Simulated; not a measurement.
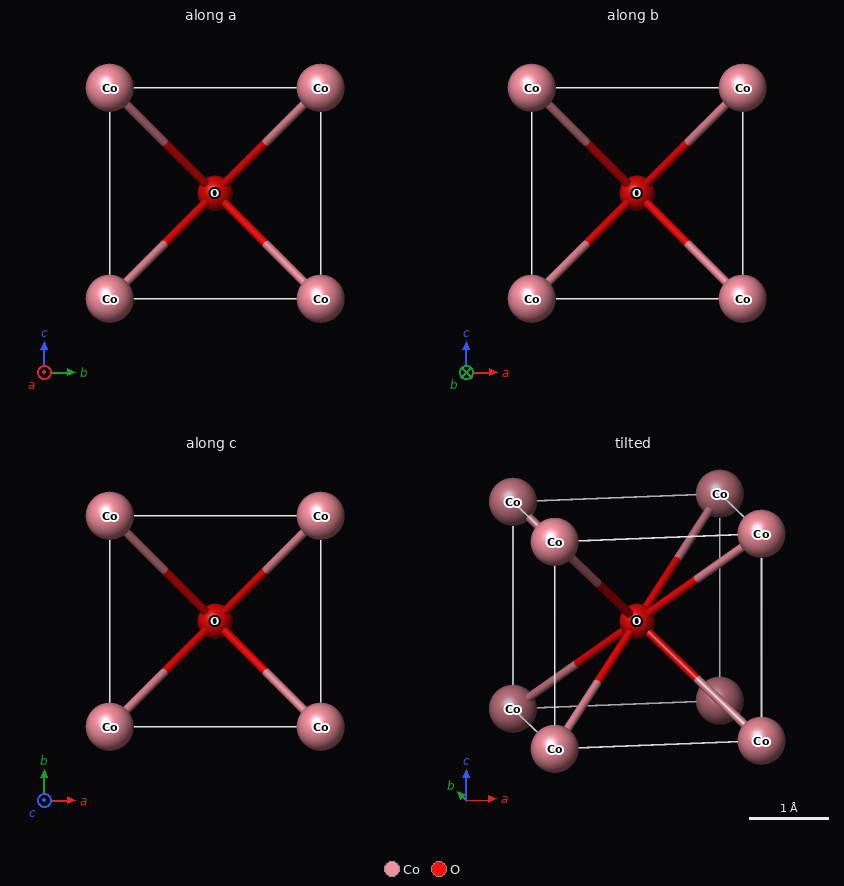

The crystal in a ball-and-stick representation, seen along the a axis, along the b axis, along the c axis and slightly off an axis. Lines trace the edges of the conventional unit cell.

Lattice parameters: a = 2.6963 Å, b = 2.6963 Å, c = 2.6963 Å, α = 90.000°, β = 90.000°, γ = 90.000°.

Q: Turn the picture into a CIF in P1 with every atom of the cell.

A:
```cif
data_structure
_symmetry_space_group_name_H-M 'P 1'
_symmetry_Int_Tables_number 1
_cell_length_a 2.6963
_cell_length_b 2.6963
_cell_length_c 2.6963
_cell_angle_alpha 90.000
_cell_angle_beta 90.000
_cell_angle_gamma 90.000
_cell_volume 19.60
loop_
_atom_site_label
_atom_site_type_symbol
_atom_site_fract_x
_atom_site_fract_y
_atom_site_fract_z
_atom_site_occupancy
Co1 Co 0.0000 0.0000 0.0000 1
O1 O 0.5000 0.5000 0.5000 1
```

Source of the structure: a structure type filled with these elements by a generator (whether the compound takes this form wasn't checked). Earlier steps of the study may have refined or changed the cell and positions. It was run through an electronic-structure code as a DFT input.

At this level of theory the cell isn't at rest (stretched, at -9 GPa), so its distances can differ from those at equilibrium, the more so the softer the solid.

The PBE+U single point behind this (4 atoms in its input) needed 7.6 s (wall time) on one thread of AMD EPYC 9R45 (Zen 5), with a peak memory of 0.95 GiB. Command: `dft run input.yaml --threads 1 --pin off --max-ram 2560MiB --backend cpu --events-out ev --progress --plain --runs-dir out`. The host was shared with other jobs. The program was a development build.
